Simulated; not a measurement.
**TlBiSe2: vibrations at Γ and dielectric response**

Aim: the dielectric constants and Born charges of TlBiSe2, ordered on the rocksalt lattice (R-3m) with 4 atoms a cell, and its zone-centre vibrations. This is a trial cell built on a prototype, not taken from a measured structure, and it needn't be the compound's ground state.

Code: an electronic-structure code. Linear response, PAW datasets, plane waves. Values at 0 K without nuclear motion; spin polarisation is off, and the phase may be a hypothetical one.

## 1. The cell

The cell was relaxed beforehand with PBEsol.

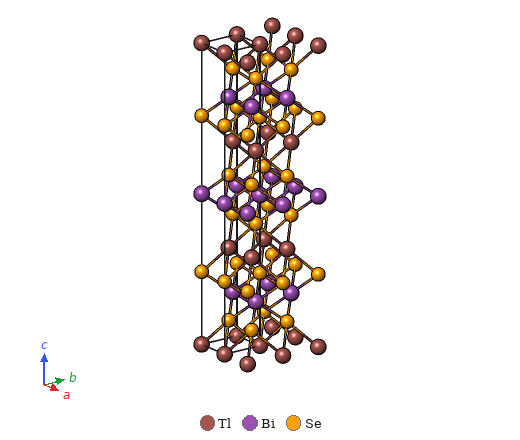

View slightly off an axis; thallium brown, bismuth purple, selenium orange. 2×2×1 conventional cells are drawn.

The structure in full:

```xyz
4
Lattice="2.1203 1.2241 7.3734 -2.1203 1.2241 7.3734 0.0000 -2.4483 7.3734" Properties=species:S:1:pos:R:3 pbc="T T T"
Tl    2.1203    1.2241    7.3734
Bi    0.0000    0.0000   11.0601
Se    0.0000    0.0000    5.3313
Se    0.0000    0.0000   16.7890
```

## 2. Zone-centre modes, PBEsol

input.yaml

```yaml
crystal:
  lattice:
    - [2.1202785478, 1.2241433903, 7.3734114166]
    - [-2.1202785478, 1.2241433903, 7.3734114166]
    - [0.0, -2.4482867807, 7.3734114166]
  atoms:
    - { symbol: Tl, position: [1.0, 0.0, 0.0] }
    - { symbol: Bi, position: [0.5, 0.5, 0.5] }
    - { symbol: Se, position: [0.2410128807, 0.2410128807, 0.2410128807] }
    - { symbol: Se, position: [0.7589871193, 0.7589871193, 0.7589871193] }
kpoints:
  mp_grid: { grid: [6, 6, 6] }
hamiltonian:
  xc: pbesol
scf:
  occupations: { method: fixed }
phonons:
  method: dfpt
  dielectric: true
  qpoints: [[0, 0, 0]]
  rigid_motions: translations
```

Command:

```console
$ dft run input.yaml --threads 4 --pin off --max-ram 7372MiB --backend cpu --events-out ev --progress --plain --runs-dir out
```

Output:

```text
Warning: RAYON_NUM_THREADS=4 ignored (pool sized by the plan → 4); use --threads N
Engine: dft, aarch64-unknown-linux-gnu
Pseudopotentials: kind: paw
Pseudopotential: Tl, paw, valence charge 13, recommended cutoff 420 eV (normal), Tl.paw
Pseudopotential: Bi, paw, valence charge 15, recommended cutoff 420 eV (normal), Bi.paw
Pseudopotential: Se, paw, valence charge 16, recommended cutoff 420 eV (normal), Se.paw
Functional definition: PBEsol
  exchange = pbesol_x
  correlation = pbesol_c
Crystal: 4 atoms, lattice volume = 114.827 Å³
Basis set: ecut = 420 eV, 2227 PW (Γ), exchange–correlation on 108×108×108 points (8 copies of the dense FFT grid, shifted against one another)
Bands: 36, of which v1, the nominal top of the filled ones, is band 30 counted from 1 (29 counted from 0)
Symmetry: 12 space group operations
k-points: 68 of 216 (irreducible under 2 space group operations, time reversal used)
Non-local potential: Tl, projectors of the file, l = 0: 2, l = 1: 2, l = 2: 2, l = 3: 1
Non-local potential: Bi, projectors of the file, l = 0: 2, l = 1: 2, l = 2: 2, l = 3: 2
Non-local potential: Se, projectors of the file, l = 0: 2, l = 1: 2, l = 2: 3, l = 3: 1
PAW form: soft (Blöchl's): semilocal exchange-correlation on the pseudo side does not see the compensation charge
PAW frozen core: Tl, regenerated for the run's functional, and the local potential with it (the file was generated under x = pbe(κ = 0.804, μ = 0.2195149727645171), c = pbe(β = 0.06672455060314922))
PAW frozen core: Bi, regenerated for the run's functional, and the local potential with it (the file was generated under x = pbe(κ = 0.804, μ = 0.2195149727645171), c = pbe(β = 0.06672455060314922))
PAW frozen core: Se, regenerated for the run's functional, and the local potential with it (the file was generated under x = pbe(κ = 0.804, μ = 0.2195149727645171), c = pbe(β = 0.06672455060314922))
PAW one-centre angular grid: Tl, 590 points (default); XC on 64 Gauss nodes
PAW one-centre angular grid: Bi, 590 points (default); XC on 64 Gauss nodes
PAW one-centre angular grid: Se, 590 points (default); XC on 64 Gauss nodes
Initial density: superposition of atomic densities (neutral atoms: chi_scale 0, normalization atom), corrected by the library's trained network
Initial wavefunctions: pseudopotential atomic-orbital guess
Functional: x = pbesol(κ = 0.804, μ = 0.12345679012345678), c = pbesol(β = 0.046)
SCF iter   1: F=—  HF=-34387.794497 eV  |F-HF|=—  |Δ(HF+E_count)|=         —  Δρ=2.97e-3  dr2=1.88e-2  ethr=1.77e-3  ⟨swp⟩=4.8  Hψ=8159  notcnv=0  defer=264
preconditioner: auto → Resta (q_TF=auto, 2.449 Å⁻¹)  ε∞=4.2  [insulator: Δε(μ)=0.130 eV  Ē_g=10.682 eV  n_scr=28 (ndim 8)  ℏωp=19.0 eV  f_vac=0.029  ε∞_Penn≈4.2]
SCF iter   2: F=—  HF=-34387.787248 eV  |F-HF|=—  |Δ(HF+E_count)|=   7.25e-3  Δρ=1.17e-3  dr2=2.10e-3  ethr=3.13e-5  ⟨swp⟩=2.6  Hψ=4751  notcnv=0  defer=268
SCF iter   3: F=—  HF=-34387.786800 eV  |F-HF|=—  |Δ(HF+E_count)|=   4.48e-4  Δρ=4.58e-4  dr2=2.84e-4  ethr=3.50e-6  ⟨swp⟩=2.7  Hψ=3845  notcnv=0  defer=268
SCF iter   4: F=—  HF=-34387.786803 eV  |F-HF|=—  |Δ(HF+E_count)|=   2.95e-6  Δρ=1.51e-4  dr2=2.27e-5  ethr=4.74e-7  ⟨swp⟩=2.0  Hψ=2772  notcnv=0  defer=242
SCF iter   5: F=—  HF=-34387.786822 eV  |F-HF|=—  |Δ(HF+E_count)|=   1.91e-5  Δρ=2.70e-5  dr2=1.09e-6  ethr=3.78e-8  ⟨swp⟩=2.0  Hψ=4387  notcnv=0  defer=124
SCF iter   6: F=—  HF=-34387.786665 eV  |F-HF|=—  |Δ(HF+E_count)|=   1.57e-4  Δρ=1.13e-5  dr2=1.85e-7  ethr=1.82e-9  ⟨swp⟩=2.0  Hψ=4389  notcnv=0  defer=100
SCF iter   7: F=—  HF=-34387.786666 eV  |F-HF|=—  |Δ(HF+E_count)|=   1.81e-7  Δρ=3.58e-6  dr2=1.74e-8  ethr=3.08e-10  ⟨swp⟩=2.0  Hψ=2964  notcnv=0  defer=100
SCF iter   8: F=—  HF=-34387.786666 eV  |F-HF|=—  |Δ(HF+E_count)|=   1.45e-8  Δρ=8.34e-7  dr2=8.58e-10  ethr=2.91e-11  ⟨swp⟩=2.0  Hψ=4389  notcnv=0  defer=100
SCF iter   9: F=-34387.786666 eV  HF=-34387.786666 eV  |F-HF|=0.00e0  |Δ(HF+E_count)|=   1.00e-9  Δρ=2.04e-7  dr2=4.31e-11  ethr=1.00e-12  ⟨swp⟩=13.7  Hψ=17468  notcnv=0
SCF 1 converged in 9 iterations: F = -34387.786666 eV  dr2 = 4.31e-11
NSCF: frozen V_eff on 14 k-points
DFPT response loops at Γ: preconditioner auto → Resta (q_TF=auto, 2.449 Å⁻¹)  ε∞=25.9 (no band partly filled); β = 1.00, the filter's whole step (`scf.mixing.beta` (0.50) is not read by the response loops at its default; to damp them type it under 1.00, their step now; it binds the ground state too); Broyden in place of MSR1
── the response to a field inside a basis, on 16×16×16 k-points: an SCF that follows is theirs, and a resumed run solves both again ──
Bands: 31, of which v1, the nominal top of the filled ones, is band 30 counted from 1 (29 counted from 0)
k-points: 408 of 4096
Initial density: handed on by an earlier stage of this run
Initial wavefunctions: pseudopotential atomic-orbital guess (no wavefunctions were taken with the density)
Eigensolver: Dense (408 Hₖ)
SCF iter   1: F=—  HF=-34387.750349 eV  |F-HF|=—  |Δ(HF+E_count)|=         —  Δρ=3.20e-4  dr2=2.17e-4  ethr=1.00e-1
preconditioner: auto → Resta (q_TF=auto, 2.449 Å⁻¹)  ε∞=5.7  [insulator: Δε(μ)=0.190 eV  Ē_g=8.768 eV  n_scr=28 (ndim 8)  ℏωp=19.0 eV  f_vac=0.026  ε∞_Penn≈5.7]
SCF iter   2: F=—  HF=-34387.750301 eV  |F-HF|=—  |Δ(HF+E_count)|=   4.81e-5  Δρ=1.67e-4  dr2=5.64e-5  ethr=3.62e-7
SCF iter   3: F=—  HF=-34387.750284 eV  |F-HF|=—  |Δ(HF+E_count)|=   1.77e-5  Δρ=3.91e-5  dr2=4.14e-6  ethr=9.40e-8
SCF iter   4: F=—  HF=-34387.750283 eV  |F-HF|=—  |Δ(HF+E_count)|=   9.31e-7  Δρ=1.51e-5  dr2=4.39e-7  ethr=6.89e-9
SCF iter   5: F=-34387.750283 eV  HF=-34387.750283 eV  |F-HF|=1.99e-8  |Δ(HF+E_count)|=   9.56e-8  Δρ=6.54e-6  dr2=5.16e-8  ethr=7.32e-10
SCF 1 converged in 5 iterations: F = -34387.750283 eV  dr2 = 5.16e-8
DFPT response loops at Γ: preconditioner auto → Resta (q_TF=auto, 2.449 Å⁻¹)  ε∞=17.6 (no band partly filled); β = 1.00, the filter's whole step (`scf.mixing.beta` (0.50) is not read by the response loops at its default; to damp them type it under 1.00, their step now; it binds the ground state too); Broyden in place of MSR1
Step cancelled. What follows is not a result of the run: it is the report of the run's own solve, on kpoints, which converged after 9 SCF iterations.
Free energy (F): -34387.786666 eV
Harris-Foulkes:  -34387.786666 eV  (|F-HF|=0.00e0)
Internal energy: -34387.786666 eV  (E = F + TS)
E sigma→0 (E₀):  -34387.786666 eV
Fermi energy:    8.824578 eV
--- Per-component energies (eV) ---
  E_band       = -871.409871
  E_kinetic    = 870.842948
  E_local      = -7474.644976  (includes V_loc(G=0)·N_el)
  E_nonlocal   = -301.658952
  E_hartree    = 3320.240753
  E_xc         = -586.942251
  E_vxc        = -483.686011  (∫ρ·V_xc dr)
  E_paw        = -24260.732761  (= ΣΔE_a)
  E_vpaw       = -122.742588  (= ΣTr[D̂ρ^β])
  E_aug_tail   = -0.001653  (compensation charges beyond the density's cutoff)
  E_ewald      = -5957.034691
  E_core_change = 2.144918  (= ΣΔE_core)
  E_smearing   = -0.000000  (= −TS)
  E_closure    = 0.000000  (closes the sum)
  Σ components = -34387.786666   (vs F -34387.786666, Δ=0.00e0)
--- Band table (eV; the first three rows and the last of 68) ---
  k-point 0: bands = ["-38.5846", "-38.5846", "-38.5845", "-38.5845", "-38.5830", "-38.5830", "-38.5818", "-38.5818", "-38.5817", "-38.5817", "-14.2975", "-14.2975", "-14.2887", "-14.2802", "-14.2802", "-5.4070", "-3.8679", "-2.0249", "-2.0249", "-1.9904", "-1.9526", "-1.9526", "-0.7443", "3.2493", "6.6741", "6.7079", "6.7079", "7.3588", "7.3588", "8.8246", "8.9140", "10.2848", "10.2848", "13.9226", "14.4278", "14.4278"]
  k-point 1: bands = ["-38.5846", "-38.5846", "-38.5845", "-38.5845", "-38.5830", "-38.5830", "-38.5818", "-38.5817", "-38.5817", "-38.5817", "-14.3009", "-14.2930", "-14.2858", "-14.2825", "-14.2800", "-5.1794", "-3.8105", "-2.0185", "-2.0042", "-1.9719", "-1.9543", "-1.9404", "-0.8444", "2.9578", "5.6249", "6.2912", "6.5876", "7.2443", "7.5259", "7.8586", "10.0987", "10.8340", "11.2100", "12.9108", "13.4442", "13.8834"]
  k-point 2: bands = ["-38.5846", "-38.5846", "-38.5845", "-38.5845", "-38.5830", "-38.5830", "-38.5817", "-38.5817", "-38.5817", "-38.5816", "-14.3094", "-14.2880", "-14.2879", "-14.2774", "-14.2759", "-4.5696", "-3.7081", "-2.0308", "-1.9853", "-1.9545", "-1.9345", "-1.9182", "-1.3071", "2.9430", "4.2020", "5.7095", "6.3213", "6.9400", "6.9760", "7.5141", "10.5958", "11.1830", "11.5937", "12.8265", "13.4944", "13.7696"]
  k-point 67: bands = ["-38.5846", "-38.5846", "-38.5845", "-38.5845", "-38.5830", "-38.5830", "-38.5818", "-38.5818", "-38.5817", "-38.5817", "-14.2975", "-14.2975", "-14.2887", "-14.2802", "-14.2802", "-5.3246", "-4.0773", "-2.0250", "-2.0250", "-1.9903", "-1.9527", "-1.9527", "-0.3857", "2.7878", "6.7682", "6.7682", "7.1505", "7.2312", "7.2312", "8.0134", "10.1477", "10.6156", "10.6156", "12.1385", "13.5158", "13.5158"]
End of that report.
Error: SIGTERM received: cancelled by the caller after 1 completed SCF iterations
The harmonic force constants that this run solved are whole in <dir>
```

Wall time 5.8 min (4 threads of Arm Neoverse V1, shared host).

The run was cut off at its time limit, and its values are not used.

## 3. Dielectric tensor and Born charges, r2SCAN

This run takes the cell relaxed with r2SCAN (a = 4.278 Å, c = 22.816 Å).

input.yaml

```yaml
crystal:
  lattice:
    - [2.1391557912, 1.2350421719, 7.6053207916]
    - [-2.1391557912, 1.2350421719, 7.6053207916]
    - [0.0, -2.4700843438, 7.6053207916]
  atoms:
    - { symbol: Tl, position: [1.0, 0.0, 0.0] }
    - { symbol: Bi, position: [0.5, 0.5, 0.5] }
    - { symbol: Se, position: [0.2388350177, 0.2388350177, 0.2388350177] }
    - { symbol: Se, position: [0.7611649823, 0.7611649823, 0.7611649823] }
kpoints:
  mp_grid: { grid: [6, 6, 6] }
hamiltonian:
  xc: r2scan
scf:
  occupations: { method: fixed }
dielectric: {}
```

Command:

```console
$ dft run input.yaml --threads 4 --pin off --max-ram 7372MiB --backend cpu --events-out ev --progress --plain --runs-dir out
```

Output:

```text
Warning: RAYON_NUM_THREADS=4 ignored (pool sized by the plan → 4); use --threads N
Engine: dft, aarch64-unknown-linux-gnu
Pseudopotentials: kind: paw
Pseudopotential: Tl, paw, valence charge 13, recommended cutoff 500 eV (meta_gga), Tl.paw
Pseudopotential: Bi, paw, valence charge 15, recommended cutoff 500 eV (meta_gga), Bi.paw
Pseudopotential: Se, paw, valence charge 16, recommended cutoff 500 eV (meta_gga), Se.paw
Functional definition: r2SCAN
  parameter k0 = 0.174
  parameter k1 = 0.065
  parameter a1 = 4.9479
  exchange = r2scan_x(k0 = k0, k1 = k1, a1 = a1)
  correlation = r2scan_c
Crystal: 4 atoms, lattice volume = 120.557 Å³
Basis set: ecut = 500 eV, 3069 PW (Γ), exchange–correlation on 240×240×240 points (64 copies of the dense FFT grid, shifted against one another)
Bands: 36, of which v1, the nominal top of the filled ones, is band 30 counted from 1 (29 counted from 0)
Symmetry: 12 space group operations
k-points: 68 of 216 (irreducible under 2 space group operations, time reversal used)
Non-local potential: Tl, projectors of the file, l = 0: 2, l = 1: 2, l = 2: 2, l = 3: 1
Non-local potential: Bi, projectors of the file, l = 0: 2, l = 1: 2, l = 2: 2, l = 3: 2
Non-local potential: Se, projectors of the file, l = 0: 2, l = 1: 2, l = 2: 3, l = 3: 1
PAW form: soft (Blöchl's): semilocal exchange-correlation on the pseudo side does not see the compensation charge
PAW frozen core: Tl, regenerated for the run's functional (the file was generated under x = pbe(κ = 0.804, μ = 0.2195149727645171), c = pbe(β = 0.06672455060314922))
PAW frozen core: Bi, regenerated for the run's functional (the file was generated under x = pbe(κ = 0.804, μ = 0.2195149727645171), c = pbe(β = 0.06672455060314922))
PAW frozen core: Se, regenerated for the run's functional (the file was generated under x = pbe(κ = 0.804, μ = 0.2195149727645171), c = pbe(β = 0.06672455060314922))
PAW one-centre angular grid: Tl, 590 points (default); XC on 160 Gauss nodes
PAW one-centre angular grid: Bi, 590 points (default); XC on 160 Gauss nodes
PAW one-centre angular grid: Se, 590 points (default); XC on 160 Gauss nodes
Initial density: superposition of atomic densities (neutral atoms: chi_scale 0, normalization atom), corrected by the library's trained network
Initial wavefunctions: pseudopotential atomic-orbital guess
Functional: x = r2scan, c = r2scan; τ floored in thin density (d = 2e-4 eV/Å³)
SCF iter   1: F=—  HF=-34827.933189 eV  |F-HF|=—  |Δ(HF+E_count)|=         —  Δρ=5.63e-3  dr2=5.22e-2  dr2_τ=1.06e-2  ethr=1.77e-3  ⟨swp⟩=5.0  Hψ=8764  notcnv=0  defer=257
preconditioner: auto → Resta (q_TF=auto, 2.429 Å⁻¹)  ε∞=3.7  [insulator: Δε(μ)=0.498 eV  Ē_g=11.271 eV  n_scr=28 (ndim 8)  ℏωp=18.5 eV  f_vac=0.037  ε∞_Penn≈3.7]
SCF iter   2: F=—  HF=-34827.929835 eV  |F-HF|=—  |Δ(HF+E_count)|=   3.35e-3  Δρ=2.22e-3  dr2=6.30e-3  dr2_τ=6.04e-4  ethr=8.69e-5  ⟨swp⟩=2.0  Hψ=4037  notcnv=0  defer=266
SCF iter   3: F=—  HF=-34827.929587 eV  |F-HF|=—  |Δ(HF+E_count)|=   2.49e-4  Δρ=7.17e-4  dr2=7.59e-4  dr2_τ=1.69e-5  ethr=1.05e-5  ⟨swp⟩=2.0  Hψ=3374  notcnv=0  defer=266
SCF iter   4: F=—  HF=-34827.929713 eV  |F-HF|=—  |Δ(HF+E_count)|=   1.27e-4  Δρ=2.78e-4  dr2=6.47e-5  dr2_τ=6.25e-6  ethr=1.27e-6  ⟨swp⟩=2.0  Hψ=3510  notcnv=0  defer=266
SCF iter   5: F=—  HF=-34827.929745 eV  |F-HF|=—  |Δ(HF+E_count)|=   3.15e-5  Δρ=6.76e-5  dr2=4.65e-6  dr2_τ=1.64e-7  ethr=1.08e-7  ⟨swp⟩=2.0  Hψ=4388  notcnv=0  defer=133
SCF iter   6: F=—  HF=-34827.929804 eV  |F-HF|=—  |Δ(HF+E_count)|=   5.94e-5  Δρ=1.08e-5  dr2=2.09e-7  dr2_τ=3.32e-9  ethr=7.76e-9  ⟨swp⟩=2.0  Hψ=3368  notcnv=0  defer=104
SCF iter   7: F=—  HF=-34827.929804 eV  |F-HF|=—  |Δ(HF+E_count)|=   7.89e-8  Δρ=4.01e-6  dr2=2.52e-8  dr2_τ=1.64e-9  ethr=3.48e-10  ⟨swp⟩=2.0  Hψ=4388  notcnv=0  defer=104
SCF iter   8: F=—  HF=-34827.929804 eV  |F-HF|=—  |Δ(HF+E_count)|=   7.84e-9  Δρ=8.36e-7  dr2=1.06e-9  dr2_τ=4.94e-11  ethr=4.19e-11  ⟨swp⟩=2.0  Hψ=3270  notcnv=0  defer=104
SCF iter   9: F=-34827.929804 eV  HF=-34827.929804 eV  |F-HF|=0.00e0  |Δ(HF+E_count)|=  9.17e-10  Δρ=1.77e-7  dr2=4.50e-11  dr2_τ=1.05e-12  ethr=1.00e-12  ⟨swp⟩=10.0  Hψ=10099  notcnv=0
SCF 1 converged in 9 iterations: F = -34827.929804 eV  dr2 = 4.50e-11
NSCF: frozen V_eff on 5 k-points
DFPT response loops at Γ: preconditioner auto → Resta (q_TF=auto, 2.429 Å⁻¹)  ε∞=11.5 (no band partly filled); β = 1.00, the filter's whole step (`scf.mixing.beta` (0.50) is not read by the response loops at its default; to damp them type it under 1.00, their step now; it binds the ground state too); Broyden in place of MSR1
── the response to a field inside a basis, on 12×12×12 k-points: an SCF that follows is theirs, and a resumed run solves both again ──
Bands: 31, of which v1, the nominal top of the filled ones, is band 30 counted from 1 (29 counted from 0)
k-points: 182
Initial density: handed on by an earlier stage of this run
Initial wavefunctions: pseudopotential atomic-orbital guess (no wavefunctions were taken with the density)
Eigensolver: Dense (182 Hₖ)
SCF iter   1: F=—  HF=-34827.854666 eV  |F-HF|=—  |Δ(HF+E_count)|=         —  Δρ=1.80e-4  dr2=1.93e-5  dr2_τ=6.85e-6  ethr=1.00e-1
preconditioner: auto → Resta (q_TF=auto, 2.429 Å⁻¹)  ε∞=5.0  [insulator: Δε(μ)=0.468 eV  Ē_g=9.283 eV  n_scr=28 (ndim 8)  ℏωp=18.5 eV  f_vac=0.042  ε∞_Penn≈5.0]
SCF iter   2: F=—  HF=-34827.854694 eV  |F-HF|=—  |Δ(HF+E_count)|=   2.72e-5  Δρ=1.00e-4  dr2=5.83e-6  dr2_τ=7.06e-7  ethr=3.22e-8
SCF iter   3: F=—  HF=-34827.854700 eV  |F-HF|=—  |Δ(HF+E_count)|=   6.13e-6  Δρ=1.11e-5  dr2=2.16e-7  dr2_τ=1.09e-8  ethr=9.72e-9
SCF iter   4: F=-34827.854700 eV  HF=-34827.854700 eV  |F-HF|=1.60e-10  |Δ(HF+E_count)|=   5.37e-9  Δρ=4.94e-6  dr2=4.39e-8  dr2_τ=7.56e-10  ethr=3.60e-10
SCF 1 converged in 4 iterations: F = -34827.854700 eV  dr2 = 4.39e-8
DFPT response loops at Γ: preconditioner auto → Resta (q_TF=auto, 2.429 Å⁻¹)  ε∞=11.3 (no band partly filled); β = 1.00, the filter's whole step (`scf.mixing.beta` (0.50) is not read by the response loops at its default; to damp them type it under 1.00, their step now; it binds the ground state too); Broyden in place of MSR1
Step cancelled. What follows is not a result of the run: it is the report of the run's own solve, on kpoints, which converged after 9 SCF iterations.
Free energy (F): -34827.929804 eV
Harris-Foulkes:  -34827.929804 eV  (|F-HF|=0.00e0)
Internal energy: -34827.929804 eV  (E = F + TS)
E sigma→0 (E₀):  -34827.929804 eV
Fermi energy:    8.072668 eV
--- Per-component energies (eV) ---
  E_band       = -941.691149
  E_kinetic    = 869.617049
  E_local      = -7692.813587  (includes V_loc(G=0)·N_el)
  E_nonlocal   = -309.245135
  E_hartree    = 3420.772806
  E_xc         = -557.437107
  E_vxc        = -525.968032  (∫ρ·V_xc dr)
  E_paw        = -24727.915139  (= ΣΔE_a)
  E_vpaw       = -158.019078  (= ΣTr[D̂ρ^β])
  E_aug_tail   = -0.000690  (compensation charges beyond the density's cutoff)
  E_vtau       = 33.192758  (kinetic-family band-sum trace: ∫τ·v_τ [+ j·A + Jᵃ·Aᵃ] dr)
  E_ewald      = -5829.293770
  E_core_change = -1.614232  (= ΣΔE_core)
  E_smearing   = -0.000000  (= −TS)
  E_closure    = 0.000000  (closes the sum)
  Σ components = -34827.929804   (vs F -34827.929804, Δ=0.00e0)
--- Band table (eV; the first three rows and the last of 68) ---
  k-point 0: bands = ["-39.9102", "-39.9102", "-39.9102", "-39.9102", "-39.9071", "-39.9071", "-39.9069", "-39.9069", "-39.9055", "-39.9055", "-15.9070", "-15.9066", "-15.9066", "-15.8957", "-15.8957", "-6.4100", "-4.8761", "-3.2694", "-3.2694", "-3.2336", "-3.1976", "-3.1976", "-1.5154", "2.4768", "5.9330", "5.9871", "5.9871", "6.6352", "6.6352", "8.0727", "8.5283", "9.9002", "9.9002", "13.4738", "14.0123", "14.0123"]
  k-point 1: bands = ["-39.9102", "-39.9102", "-39.9101", "-39.9101", "-39.9071", "-39.9071", "-39.9070", "-39.9069", "-39.9055", "-39.9055", "-15.9101", "-15.9039", "-15.9024", "-15.8981", "-15.8958", "-6.1817", "-4.8149", "-3.2671", "-3.2488", "-3.2198", "-3.2016", "-3.1812", "-1.6611", "2.2445", "4.9886", "5.5654", "5.8704", "6.5747", "6.7303", "7.2395", "9.6558", "10.4063", "10.7151", "12.4517", "13.0938", "13.4931"]
  k-point 2: bands = ["-39.9102", "-39.9101", "-39.9101", "-39.9101", "-39.9071", "-39.9070", "-39.9070", "-39.9069", "-39.9055", "-39.9055", "-15.9188", "-15.9035", "-15.8996", "-15.8957", "-15.8903", "-5.5703", "-4.7095", "-3.2763", "-3.2155", "-3.2012", "-3.1971", "-3.1514", "-2.2242", "2.3147", "3.5894", "4.9849", "5.6322", "6.3320", "6.3602", "6.7926", "10.1241", "10.6306", "11.1350", "12.3853", "13.0321", "13.4624"]
  k-point 67: bands = ["-39.9102", "-39.9102", "-39.9102", "-39.9102", "-39.9071", "-39.9071", "-39.9070", "-39.9070", "-39.9055", "-39.9055", "-15.9070", "-15.9066", "-15.9066", "-15.8957", "-15.8957", "-6.3509", "-5.0289", "-3.2694", "-3.2694", "-3.2332", "-3.1976", "-3.1976", "-1.2247", "2.0526", "6.0315", "6.0315", "6.4485", "6.5442", "6.5442", "7.3565", "9.4886", "10.1534", "10.1534", "11.9446", "13.2620", "13.2620"]
End of that report.
Error: SIGTERM received: cancelled by the caller after 81 completed visits to k-points in the stopped stage of the field's basis
```

Wall time 3.8 min (4 threads of Arm Neoverse V1, shared host).

The run was cut off at its time limit, and its values are not used.

(Part 1 of 2 ends here.)
